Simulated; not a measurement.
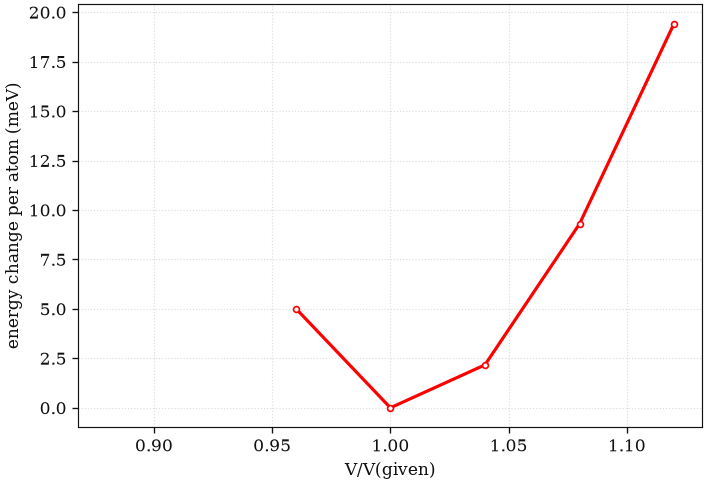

The picture above shows the energy change per atom against V/V(given) for Hg, space group R-3m (No. 166).

Cell as given: a = 3.057 Å, b = 3.057 Å, c = 3.057 Å, α = 75.80°, β = 75.80°, γ = 75.80°; 1 atom.

Calculation: plane-wave DFT, scalar-relativistic PAW made under PBE with cores redone for the functional, no dispersion; the given relaxed cell is scaled uniformly, energy at zero smearing counts from the unscaled cell, pressure at the given Fermi-Dirac smearing is positive in compression. Level: r2SCAN, no spin polarisation.

- wave cutoff: 500 eV
- smearing width: 0.1 eV
- k mesh: 18×18×18

V(given) is 26.32 Å³/atom.

The points at V/V(given) 0.88 and 0.92 are left out of the plot. What values does the calculation give there?

```
V/V(given)  energy change per atom (meV)
      0.88                         48.91
      0.92                         20.01
```

Limits of the calculation: bonds stretch with the cell, so the curve is stiffer than the relaxed crystal.

Time and hardware: 7 timed runs behind this (r2SCAN equation of state) took 22 to 39 s of wall time each (median 25 s), on one thread (processor not recorded). The program was a development build.
